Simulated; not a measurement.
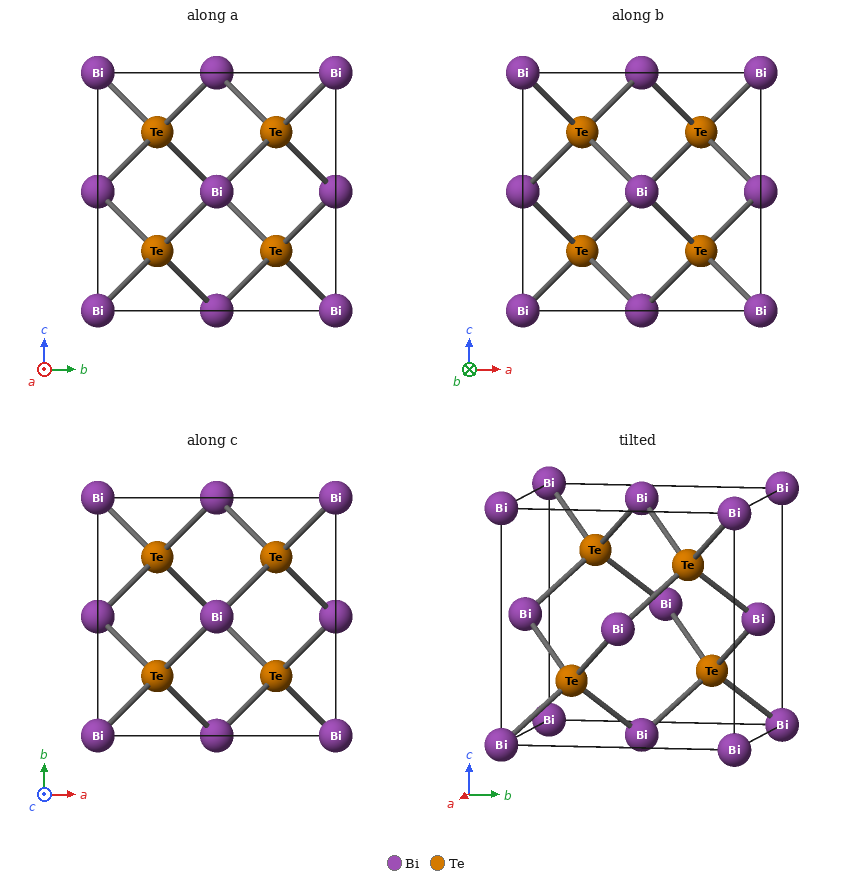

Drawn in the ball-and-stick manner and seen along the a axis, along the b axis, along the c axis and slightly off an axis. The conventional unit cell is outlined; an atom on or near a face, edge or corner is repeated at each equivalent position.

Lattice parameters: a = 7.2455 Å, b = 7.2455 Å, c = 7.2455 Å, α = 90.000°, β = 90.000°, γ = 90.000°.

**Transcribe the picture into a CIF in P1 with every atom of the cell.**

```cif
data_structure
_symmetry_space_group_name_H-M 'P 1'
_symmetry_Int_Tables_number 1
_cell_length_a 7.2455
_cell_length_b 7.2455
_cell_length_c 7.2455
_cell_angle_alpha 90.000
_cell_angle_beta 90.000
_cell_angle_gamma 90.000
_cell_volume 380.37
loop_
_atom_site_label
_atom_site_type_symbol
_atom_site_fract_x
_atom_site_fract_y
_atom_site_fract_z
_atom_site_occupancy
Bi1 Bi 0.0000 0.0000 0.0000 1
Te1 Te 0.2500 0.2500 0.7500 1
Bi2 Bi 0.0000 0.5000 0.5000 1
Te2 Te 0.2500 0.7500 0.2500 1
Bi3 Bi 0.5000 0.0000 0.5000 1
Te3 Te 0.7500 0.2500 0.2500 1
Bi4 Bi 0.5000 0.5000 0.0000 1
Te4 Te 0.7500 0.7500 0.7500 1
```

Provenance: a structure type filled with these elements by a generator (whether the compound takes this form wasn't checked). Earlier steps of the study may have refined or changed the cell and positions. The program was used for an electronic-structure calculation on it.

Run time: the r2SCAN single point behind this (2 atoms in its input) took 9.7 s (wall time) on 2 threads of Arm Neoverse V1, with a peak memory of 0.59 GiB. Launch command: `dft run input.yaml --threads 2 --pin off --max-ram 2662MiB --backend cpu --events-out ev --progress --plain --runs-dir out`. The host was shared, and the program was a development build.
